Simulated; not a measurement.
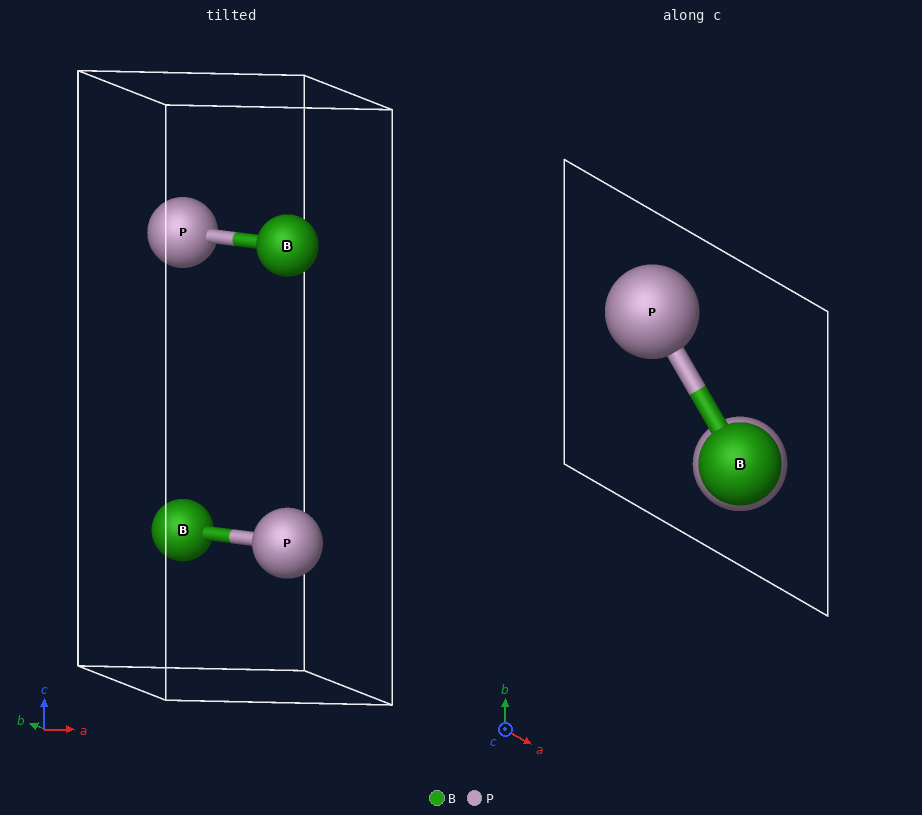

Structure drawing (ball-and-stick), viewed slightly off an axis and along the c axis. The frame is the conventional unit cell; atoms at its boundary are shown with their periodic copies.

BP, space group P6_3/mmc (No. 194), a = 3.204 Å, b = 3.204 Å, c = 8.467 Å, α = 90.00°, β = 90.00°, γ = 120.00°. Its origin is a structure type filled with these elements by a generator (whether the compound takes this form wasn't checked). Earlier steps of the study may have refined or changed the cell and positions. It was run through an electronic-structure code as a DFT input.

This one geometry was computed with an electronic-structure code (DFT, plane waves, PAW) at six levels of theory: r2SCAN, Hartree-Fock, PBE0, LC-wPBE, LDA and HSE06. It was relaxed beforehand with r2SCAN.

**Which level gives the highest pressure at this volume, and what does that say about its equilibrium volume?**

Highest: Hartree-Fock (3.6 GPa), which points to the largest equilibrium volume. Lowest, with the smallest volume: LDA (-2.5 GPa). Levels within 0.5 GPa of each other can't be told apart.

**How does the band gap change with the level of theory?**

LDA: a gap of 0.78 eV, indirect; r2SCAN: a gap of 1.03 eV, indirect; HSE06: a gap of 1.30 eV, indirect; PBE0: a gap of 1.83 eV, direct; LC-wPBE: a gap of 5.25 eV, direct; Hartree-Fock: a gap of 6.21 eV, indirect.

**Collect the results in a table.**

| level | cutoff (eV) | k-mesh of the run's cell | gap (eV) | pressure (GPa) |
| --- | --- | --- | --- | --- |
| r2SCAN | 500 | 12×12×4 | 1.03 | 0.0 |
| Hartree-Fock | 420 | 6×6×2 | 6.21 | 3.6 |
| PBE0 | 420 | 6×6×2 | 1.83 | -0.2 |
| LC-wPBE | 420 | 6×6×2 | 5.25 | -1.6 |
| LDA | 420 | 12×12×4 | 0.78 | -2.5 |
| HSE06 | 420 | 6×6×2 | 1.30 | -0.2 |

Gaps are taken on the k-mesh, the band path or extra points of each run.

Time and hardware: 6 timed runs behind this (inputs of 4 atoms) needed 6.6 s to 2 min of wall time each (median 63 s), on 2 threads (processor not recorded). For example: LDA single point, 6.6 s; r2SCAN single point, 14 s; LC-wPBE single point, 44 s; PBE0 single point, 1.8 min; HSE06 single point, 2 min. Launch command: `dft run input.yaml --threads 2 --pin off --max-ram 2211MiB --backend cpu --events-out ev --progress --plain --runs-dir out`. This isn't a like-for-like benchmark. The program was a development build.
